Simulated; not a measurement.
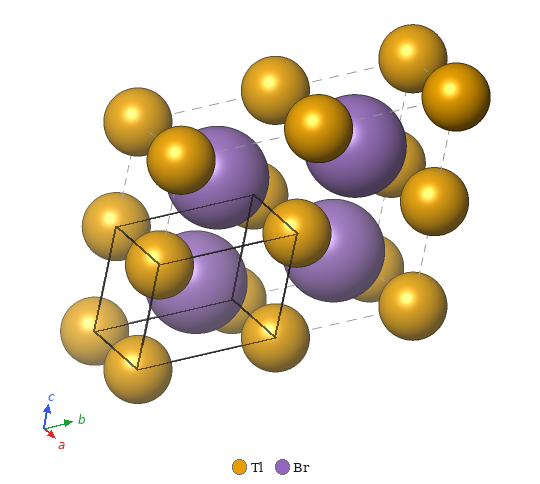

The figure gives a space-filling picture of the atoms, viewed slightly off an axis. One simulation cell is drawn solid; the view covers 1×2×2 cells.

Input deck:
```yaml
crystal:
  lattice:
    - [0.0, 3.3407209508, 3.3407209508]
    - [3.3407209508, 0.0, 3.3407209508]
    - [3.3407209508, 3.3407209508, 0.0]
  atoms:
    - { symbol: Tl, position: [0.0, 0.0, 0.0] }
    - { symbol: Br, position: [0.5, 0.5, 0.5] }
kpoints:
  mp_grid: { grid: [4, 4, 4] }
  band_path:
    path:
      - [0.0, 0.0, 0.0]
      - [0.5, 0.0, 0.5]
      - [0.625, 0.25, 0.625]
      - [0.375, 0.375, 0.75]
      - [0.5, 0.5, 0.5]
      - [0.5, 0.25, 0.75]
      - [0.0, 0.0, 0.5]
    npoints: 1
hamiltonian:
  xc: hf
scf:
  occupations: { method: fixed }
  n_extra_bands: 4
output:
  forces: true
  stress: true
  eigenvalues: true
```
Run as:
```sh
dft run input.yaml --threads 2 --pin off --max-ram 2211MiB --backend cpu --events-out ev --progress --plain --runs-dir out
```

Computational set-up: unnamed code, Hartree-Fock, plane waves, PAW, an energy cutoff of 420 eV, k-point mesh 4×4×4, no spin polarisation.

> Metal or not?

An insulator at this level, with a gap of 7.81 eV, direct.

> Give the pressure and its sign.

The computed pressure is 4.4 GPa (compressed: it would expand).

Origin of the cell: a structure type filled with these elements by a generator (whether the compound takes this form wasn't checked). Earlier steps of the study may have refined or changed the cell and positions. It was the input of a calculation with the program.

At this level of theory the cell isn't at rest (compressed, at 4 GPa), so its distances can differ from those at equilibrium, the more so the softer the solid.

Cost: the run behind this (2 atoms in its input) took 29 s of wall time on 2 threads of Arm Neoverse V1. The host was shared, so the time is rough. The program was a development build.
